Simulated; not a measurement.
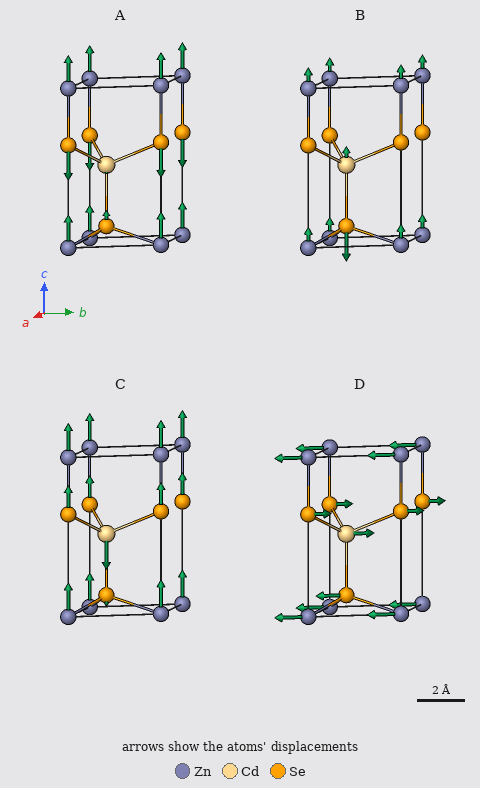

Four optical modes of a crystal of ZnCdSe$_{2}$ (a generated structure) at the zone centre, in no order (one member of each degenerate set). The green arrows are the displacements of the atoms (eigenvector over the root of the mass), of arbitrary overall length and sign. The picture is a ball-and-stick view of the cell of the calculation, seen slightly off an axis.

All numbers below come from an electronic-structure code, DFT PBE, scalar-relativistic, plane waves, PAW. (plane-wave cutoff 420 eV; k-point mesh 6 × 6 × 4; occupations fixed; no spin polarisation)

Frequencies are those without the non-analytic (LO–TO) term.

Question: Order them from the lowest to the highest frequency (imaginary ones first).

Answer: D (42 cm⁻¹), C (141 cm⁻¹), B (172 cm⁻¹), A (196 cm⁻¹). D, E: The Zn and Se (1c) sublattices move against the Cd and Se (1a) sublattices, along b; it mainly bends the Se–Zn, Cd–Se bonds; the kinetic energy is shared as Se 41 %, Cd 30 %, Zn 29 %. C, A₁: The Cd and Se (1c) sublattices move against the Zn and Se (1a) sublattices, along c; the kinetic energy is shared as Cd 50 %, Zn 27 %, Se 23 %. B, A₁: The Se (1a) atoms hardly move; the Se (1c) sublattice moves against the Zn and Cd sublattices, along c; it stretches the Cd–Se bonds (2.67 Å); the kinetic energy is shared as Se 69 %, Cd 16 %, Zn 15 %. A, A₁: The Se (1a) and Cd sublattices move against the Zn and Se (1c) sublattices, along c; it stretches short Se–Zn bonds (2.48 Å); the kinetic energy is shared as Se 61 %, Zn 39 %.

The PBE phonon run behind this took 13 min of wall time on one thread of Intel Xeon at 2.7 GHz, with a peak memory of 1.8 GiB. Launch command: `dft run input.yaml --threads 1 --pin off --max-ram 2560MiB --backend cpu --events-out ev --progress --plain --runs-dir out`. The host was shared, so the time is rough. The program was a development build.
